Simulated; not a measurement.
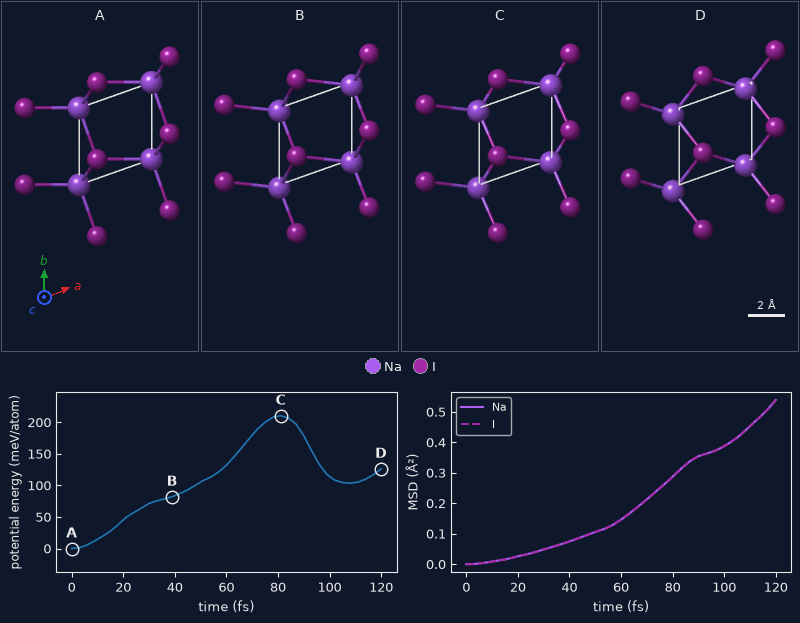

Molecular dynamics of a 2-atom cell of NaI (built on the zincblende type), 120 fs long. Frames (A at 0 fs, B at 39 fs, C at 81 fs, D at 120 fs) and the history of the run. A ball-and-stick model of the reduced simulation cell, seen along the c axis. Bonds to atoms that aren't drawn are left out. Lengths and directions refer to the drawn axes.

Level of theory: DFT, r2SCAN, plane waves, PAW. Settings: plane-wave cutoff 500 eV; k-point mesh 4 × 4 × 4; Fermi-Dirac smearing 0.19 eV; Langevin thermostat (NVT); set temperature 2200 K; time step 3 fs.

> Describe the run.

Over the second half the temperature averages 1748 K (spread ±380 K). The potential energy still changes at the end, so equilibrium isn't shown. The potential energy in the second half lies on average 152 meV per atom above the first frame. In the second half of the run the atoms are, in the root-mean-square, this far from where they began (common drift taken out): Na 0.58 Å, I 0.58 Å. The run lasts only 120 fs, too short to tell vibration from diffusion.

Cost: 99 s on 4 threads of Intel(R) Xeon(R) Platinum 8375C CPU @ 2.90GHz (Ice Lake) (shared host), peak memory 0.81 GiB.
